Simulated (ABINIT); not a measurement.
## Geometry relaxation, with input and output: AlGa3N4 (part 1 of 4)

The run: geometry relaxation of AlGa3N4 (Pm, 8 atoms in the cell). Method and program: Kohn-Sham DFT of a periodic cell, LDA, PseudoDojo NC SR LDA v0.4.1 standard (ABINIT 10.8.3).

The structure was built on a prototype by a generator; it need not be a known phase. The run did not end well.

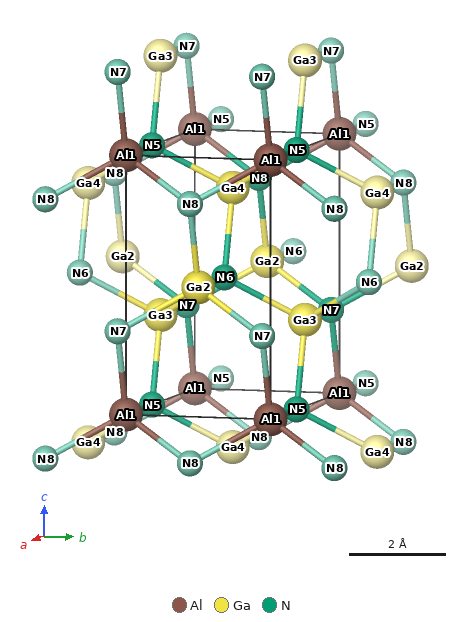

The starting structure (ball-and-stick view of the cell of the calculation, set on other vectors, seen slightly off an axis; neighbours outside the cell are drawn fainter; atoms are numbered from 1 in the order of the input).

**The input**
```
pp_dirpath "./"
pseudos "Al.upf, Ga.upf, N.upf"

acell 3*1.0 Angstrom
rprim
     3.1525000000     0.0000000000     0.0000000000
     0.0000000000     5.4602901709     0.0000000000
     0.0000000000     0.0000000000     5.1125000000
ntypat 3
znucl 13 31 7
natom 8
typat 1 2 2 2 3 3 3 3
xred
     0.0000000000     0.0000000000     0.0000000000
     0.5000000000     0.5000000000     0.0000000000
     0.0000000000     0.6666666667     0.5000000000
     0.5000000000     0.1666666667     0.5000000000
     0.0000000000     0.0000000000     0.3785000000
     0.5000000000     0.5000000000     0.3785000000
     0.0000000000     0.6666666667     0.8785000000
     0.5000000000     0.1666666667     0.8785000000
chkprim 0
chksymtnons 0
tolsym 1.0e-6

ecut 42.0

kptopt 1
ngkpt 8 5 5
nshiftk 1
shiftk 0.0 0.0 0.0

ixc 7

nband 38
occopt 3
tsmear 0.00183747

nstep 100
tolvrs 1.0e-10

iomode 3
prtwf 0
prtden 0
prteig 0
prtebands 0
enunit 1

ionmov 2
ntime 60
tolmxf 5.0e-5
optcell 1
dilatmx 1.08
ecutsm 0.5
```

Run on 1 thread of Intel Xeon (Granite Rapids), 192 GiB of memory available, shared host.

Launched with:
```bash
abinit run.abi > log 2>&1
```

**What the program printed**
```
.Version 10.8.3 of ABINIT
 Symmetries : space group Pm (#  6); Bravais mP (primitive monocl.)
================================================================================
 Values of the parameters that define the memory need of the present run
     intxc =       0    ionmov =       2      iscf =       7    lmnmax =       6
     lnmax =       6     mgfft =      72  mpssoang =       3    mqgrid =    3252
     natom =       8  nloc_mem =       1    nspden =       1   nspinor =       1
    nsppol =       1      nsym =       2    n1xccc =    2501    ntypat =       3
    occopt =       3   xclevel =       1
       mpw =        9754          nfft =      184320          nkpt =          65
================================================================================
================================================================================

--------------------------------------------------------------------------------
------------- Echo of variables that govern the present computation ------------
--------------------------------------------------------------------------------
 -outvars: echo values of preprocessed input variables --------
            acell      1.8897261259E+00  1.8897261259E+00  1.8897261259E+00 Bohr
              amu      2.69815390E+01  6.97230000E+01  1.40067400E+01
          chkprim           0
      chksymtnons           0
          dilatmx      1.08000000E+00
             ecut      4.20000000E+01 Hartree
           ecutsm      5.00000000E-01 Hartree
           enunit           1
           ionmov           2
                       outvar_i_n : Printing only first  50 k-points.
              ixc           7
                       outvar_i_n : Printing only first  50 k-points.
         kptrlatt        8    0    0      0    5    0      0    0    5
          kptrlen      4.76588929E+01
            natom           8
            nband          38
            ngfft          40      72      64
             nkpt          65
            nstep         100
             nsym           2
            ntime          60
           ntypat           3
                       prtocc : prtvol=0, do not print more k-points.
           occopt           3
          optcell           1
           prtden           0
        prtebands           0
           prteig           0
            prtwf           0
            rprim      3.1525000000E+00  0.0000000000E+00  0.0000000000E+00
                       0.0000000000E+00  5.4602901709E+00  0.0000000000E+00
                       0.0000000000E+00  0.0000000000E+00  5.1125000000E+00
          spgroup           6
           tolsym      1.00000000E-06
           tolvrs      1.00000000E-10
           tsmear      1.83747000E-03 Hartree
            typat      1  2  2  2  3  3  3  3
                       outvars : Printing only first  50 k-points.
           xangst      0.0000000000E+00  0.0000000000E+00  0.0000000000E+00
                       1.5762500000E+00  2.7301450854E+00  0.0000000000E+00
                       0.0000000000E+00  3.6401934474E+00  2.5562500000E+00
                       1.5762500000E+00  9.1004836200E-01  2.5562500000E+00
                       0.0000000000E+00  0.0000000000E+00  1.9350812500E+00
                       1.5762500000E+00  2.7301450854E+00  1.9350812500E+00
                       0.0000000000E+00  3.6401934474E+00  4.4913312500E+00
                       1.5762500000E+00  9.1004836200E-01  4.4913312500E+00
            xcart      0.0000000000E+00  0.0000000000E+00  0.0000000000E+00
                       2.9786808060E+00  5.1592264955E+00  0.0000000000E+00
                       0.0000000000E+00  6.8789686610E+00  4.8306124094E+00
                       2.9786808060E+00  1.7197421655E+00  4.8306124094E+00
                       0.0000000000E+00  0.0000000000E+00  3.6567735939E+00
                       2.9786808060E+00  5.1592264955E+00  3.6567735939E+00
                       0.0000000000E+00  6.8789686610E+00  8.4873860032E+00
                       2.9786808060E+00  1.7197421655E+00  8.4873860032E+00
             xred      0.0000000000E+00  0.0000000000E+00  0.0000000000E+00
                       5.0000000000E-01  5.0000000000E-01  0.0000000000E+00
                       0.0000000000E+00  6.6666666670E-01  5.0000000000E-01
                       5.0000000000E-01  1.6666666670E-01  5.0000000000E-01
                       0.0000000000E+00  0.0000000000E+00  3.7850000000E-01
                       5.0000000000E-01  5.0000000000E-01  3.7850000000E-01
                       0.0000000000E+00  6.6666666670E-01  8.7850000000E-01
                       5.0000000000E-01  1.6666666670E-01  8.7850000000E-01
            znucl       13.00000   31.00000    7.00000

================================================================================

 chkinp: Checking input parameters for consistency.

================================================================================
== DATASET  1 ==================================================================

--- !DatasetInfo
iteration_state: {dtset: 1, }
dimensions: {natom: 8, nkpt: 65, mband: 38, nsppol: 1, nspinor: 1, nspden: 1, mpw: 9754, }
cutoff_energies: {ecut:  42.0, pawecutdg:  -1.0, }
electrons: {nelect:   6.20000000E+01, charge:   0.00000000E+00, occopt:   3.00000000E+00, tsmear:   1.83747000E-03, }
meta: {optdriver: 0, ionmov: 2, optcell: 1, iscf: 7, paral_kgb: 0, }
...

 Exchange-correlation functional for the present dataset will be:
  LDA: Perdew-Wang 92 LSD fit to Ceperley-Alder data - ixc=7
  J.P.Perdew and Y.Wang, PRB 45, 13244 (1992)

 Real(R)+Recip(G) space primitive vectors, cartesian coordinates (Bohr,Bohr^-1):
 R(1)=  5.9573616  0.0000000  0.0000000  G(1)=  0.1678595  0.0000000  0.0000000
 R(2)=  0.0000000 10.3184530  0.0000000  G(2)=  0.0000000  0.0969138  0.0000000
 R(3)=  0.0000000  0.0000000  9.6612248  G(3)=  0.0000000  0.0000000  0.1035065
 Unit cell volume ucvol=  5.9388279E+02 bohr^3
 Angles (23,13,12)=  9.00000000E+01  9.00000000E+01  9.00000000E+01 degrees

 getcut: wavevector=  0.0000  0.0000  0.0000  ngfft=  40  72  64
         ecut(hartree)=     48.989   => boxcut(ratio)=   2.10249

--- Pseudopotential description ------------------------------------------------
- pspini: atom type   1  psp file is ./Al.upf
12 -1012 2 -1 1854                            pspcod,pspxc,lmax,lloc,mmax
     nproj     2     2     2

- pspini: atom type   2  psp file is ./Ga.upf
12 -1012 2 -1 1858                            pspcod,pspxc,lmax,lloc,mmax
     nproj     2     2     2

- pspini: atom type   3  psp file is ./N.upf
12 -1012 1 -1 1058                            pspcod,pspxc,lmax,lloc,mmax
     nproj     2     2     0

   5.92453260E+03                                ecore*ucvol(ha*bohr**3)
--------------------------------------------------------------------------------

================================================================================

=== [ionmov= 2] Broyden-Fletcher-Goldfarb-Shanno method (forces)
================================================================================

--- Iteration: ( 1/60) Internal Cycle: (1/1)
--------------------------------------------------------------------------------

---SELF-CONSISTENT-FIELD CONVERGENCE--------------------------------------------

--- !BeginCycle
iteration_state: {dtset: 1, itime: 1, icycle: 1, }
solver: {iscf: 7, nstep: 100, nline: 4, wfoptalg: 0, }
tolerances: {tolvrs: 1.00E-10, }
...

     iter   Etot(hartree)      deltaE(h)  residm     vres2
 ETOT  1  -267.07571272823    -2.671E+02 5.194E-01 1.101E+04
 ETOT  2  -271.07639829564    -4.001E+00 5.638E-02 1.368E+04
 ETOT  3  -273.04688773516    -1.970E+00 4.833E-02 1.173E+03
 ETOT  4  -273.07977178146    -3.288E-02 3.097E-02 8.893E+02
 ETOT  5  -273.14993961222    -7.017E-02 9.347E-03 1.824E+02
 ETOT  6  -273.15857967434    -8.640E-03 6.810E-03 7.095E+01
 ETOT  7  -273.16367561234    -5.096E-03 5.503E-03 1.345E+01
 ETOT  8  -273.16468705919    -1.011E-03 5.652E-03 5.564E-01
 ETOT  9  -273.16473149091    -4.443E-05 5.036E-03 3.302E-03
 ETOT 10  -273.16473200198    -5.111E-07 3.444E-03 2.976E-04
 ETOT 11  -273.16473203460    -3.262E-08 2.239E-03 2.424E-05
 ETOT 12  -273.16473203748    -2.882E-09 2.357E-03 3.023E-06
 ETOT 13  -273.16473203770    -2.154E-10 1.176E-03 2.743E-07
 ETOT 14  -273.16473203770    -1.478E-12 1.333E-03 7.450E-08
 ETOT 15  -273.16473203771    -9.663E-12 5.273E-04 2.597E-08
 ETOT 16  -273.16473203771     5.684E-13 5.862E-04 1.072E-09
 ETOT 17  -273.16473203771    -1.705E-13 2.957E-04 6.983E-11

 At SCF step   17       vres2   =  6.98E-11 < tolvrs=  1.00E-10 =>converged.

 Cartesian components of stress tensor (hartree/bohr^3)
  sigma(1 1)=  1.05151074E-04  sigma(3 2)= -6.76610302E-07
  sigma(2 2)=  1.08900248E-04  sigma(3 1)=  0.00000000E+00
  sigma(3 3)=  9.73353103E-05  sigma(2 1)=  0.00000000E+00

--- !ResultsGS
iteration_state: {dtset: 1, itime: 1, icycle: 1, }
comment   : Summary of ground state results
lattice_vectors:
- [  5.9573616,   0.0000000,   0.0000000, ]
- [  0.0000000,  10.3184530,   0.0000000, ]
- [  0.0000000,   0.0000000,   9.6612248, ]
lattice_lengths: [   5.95736,   10.31845,    9.66122, ]
lattice_angles: [ 90.000,  90.000,  90.000, ] # degrees, (23, 13, 12)
lattice_volume:   5.9388279E+02
convergence: {deltae: -1.705E-13, res2:  6.983E-11, residm:  2.957E-04, diffor: null, }
etotal    :  -2.73164732E+02
entropy   :   0.00000000E+00
fermie    :   2.45315714E-01
cartesian_stress_tensor: # hartree/bohr^3
- [  1.05151074E-04,   0.00000000E+00,   0.00000000E+00, ]
- [  0.00000000E+00,   1.08900248E-04,  -6.76610302E-07, ]
- [  0.00000000E+00,  -6.76610302E-07,   9.73353103E-05, ]
pressure_GPa:  -3.0538E+00
xred      :
- [  0.0000E+00,   0.0000E+00,   0.0000E+00, Al]
- [  5.0000E-01,   5.0000E-01,   0.0000E+00, Ga]
- [  0.0000E+00,   6.6667E-01,   5.0000E-01, Ga]
- [  5.0000E-01,   1.6667E-01,   5.0000E-01, Ga]
- [  0.0000E+00,   0.0000E+00,   3.7850E-01,  N]
- [  5.0000E-01,   5.0000E-01,   3.7850E-01,  N]
- [  0.0000E+00,   6.6667E-01,   8.7850E-01,  N]
- [  5.0000E-01,   1.6667E-01,   8.7850E-01,  N]
cartesian_forces: # hartree/bohr
- [ -0.00000000E+00,   1.09008722E-03,  -1.09894001E-03, ]
- [ -0.00000000E+00,  -7.22813224E-04,   5.89078936E-04, ]
- [ -0.00000000E+00,  -4.23599961E-04,   1.95620739E-03, ]
- [ -0.00000000E+00,   3.88707158E-04,   2.31305555E-03, ]
- [ -0.00000000E+00,  -5.74994301E-05,  -1.78772170E-02, ]
- [ -0.00000000E+00,  -1.07897958E-05,  -8.82534815E-04, ]
- [ -0.00000000E+00,   1.57844017E-02,   4.34678458E-03, ]
- [ -0.00000000E+00,  -1.60484936E-02,   1.06535653E-02, ]
force_length_stats: {min:   8.82600770E-04, max:   1.92627257E-02, mean:   7.65274987E-03, }
...

 Integrated electronic density in atomic spheres:
 ------------------------------------------------
 Atom  Sphere_radius  Integrated_density
    1        2.00000          1.06315673
    2        2.00000         10.95124192
    3        2.00000         10.95248800
    4        2.00000         10.95106724
    5        2.00000          5.28548179
    6        2.00000          5.28177206
    7        2.00000          5.28412179
    8        2.00000          5.28513257

---OUTPUT-----------------------------------------------------------------------

 Cartesian coordinates (xcart) [bohr]
  0.00000000000000E+00  0.00000000000000E+00  0.00000000000000E+00
  2.97868080596214E+00  5.15922649549360E+00  0.00000000000000E+00
  0.00000000000000E+00  6.87896866100208E+00  4.83061240935177E+00
  2.97868080596214E+00  1.71974216550848E+00  4.83061240935177E+00
  0.00000000000000E+00  0.00000000000000E+00  3.65677359387929E+00
  2.97868080596214E+00  5.15922649549360E+00  3.65677359387929E+00
  0.00000000000000E+00  6.87896866100208E+00  8.48738600323106E+00
  2.97868080596214E+00  1.71974216550848E+00  8.48738600323106E+00
 Reduced coordinates (xred)
  0.00000000000000E+00  0.00000000000000E+00  0.00000000000000E+00
  5.00000000000000E-01  5.00000000000000E-01  0.00000000000000E+00
  0.00000000000000E+00  6.66666666700000E-01  5.00000000000000E-01
  5.00000000000000E-01  1.66666666700000E-01  5.00000000000000E-01
  0.00000000000000E+00  0.00000000000000E+00  3.78500000000000E-01
  5.00000000000000E-01  5.00000000000000E-01  3.78500000000000E-01
  0.00000000000000E+00  6.66666666700000E-01  8.78500000000000E-01
  5.00000000000000E-01  1.66666666700000E-01  8.78500000000000E-01
 Cartesian forces (fcart) [Ha/bohr]; max,rms= 1.78772E-02 6.36476E-03 (free atoms)
 -0.00000000000000E+00  1.09008722196965E-03 -1.09894001202041E-03
 -0.00000000000000E+00 -7.22813223914786E-04  5.89078936168000E-04
 -0.00000000000000E+00 -4.23599961038542E-04  1.95620739038671E-03
 -0.00000000000000E+00  3.88707158138401E-04  2.31305555223416E-03
 -0.00000000000000E+00 -5.74994301290564E-05 -1.78772169802594E-02
 -0.00000000000000E+00 -1.07897958101335E-05 -8.82534814638174E-04
 -0.00000000000000E+00  1.57844016767204E-02  4.34678458339195E-03
 -0.00000000000000E+00 -1.60484936459359E-02  1.06535653447372E-02
 Gradient of E wrt nuclear positions in reduced coordinates (gred)
  0.00000000000000E+00 -1.12480137559697E-02  1.06171065183979E-02
  0.00000000000000E+00  7.45831427222862E-03 -5.69122403828176E-03
  0.00000000000000E+00  4.37089628496020E-03 -1.88993593905354E-02
 -0.00000000000000E+00 -4.01085653851131E-03 -2.23469497082847E-02
  0.00000000000000E+00  5.93305166795221E-04  1.72715812379031E-01
  0.00000000000000E+00  1.11334000849213E-04  8.52636725455225E-03
 -0.00000000000000E+00 -1.62870606692099E-01 -4.19952630986242E-02
  0.00000000000000E+00  1.65595627261746E-01 -1.02926489916255E-01
 Scale of Primitive Cell (acell) [bohr]
  1.88972612590778E+00  1.88972612590778E+00  1.88972612590778E+00
 Real space primitive translations (rprimd) [bohr]
  5.95736161192428E+00  0.00000000000000E+00  0.00000000000000E+00
  0.00000000000000E+00  1.03184529909872E+01  0.00000000000000E+00
  0.00000000000000E+00  0.00000000000000E+00  9.66122481870354E+00
 Unitary Cell Volume (ucvol) [Bohr^3]=  5.93882791008275E+02
 Angles (23,13,12)= [degrees]
  9.00000000000000E+01  9.00000000000000E+01  9.00000000000000E+01
 Lengths [Bohr]
  5.95736161192428E+00  1.03184529909872E+01  9.66122481870354E+00
 Stress tensor in cartesian coordinates (strten) [Ha/bohr^3]
  1.05151074102146E-04  0.00000000000000E+00  0.00000000000000E+00
  0.00000000000000E+00  1.08900248023024E-04 -6.76610302319188E-07
  0.00000000000000E+00 -6.76610302319188E-07  9.73353102954426E-05
 Total energy (etotal) [Ha]= -2.73164732037708E+02

--- Iteration: ( 2/60) Internal Cycle: (1/1)
--------------------------------------------------------------------------------

---SELF-CONSISTENT-FIELD CONVERGENCE--------------------------------------------
```

The LDA cell relaxation behind this (8 atoms in its input) was stopped at its time limit after 2.5 h of wall time on one thread of Intel Xeon 6975P-C (Granite Rapids). The machine was shared, so the time is rough.
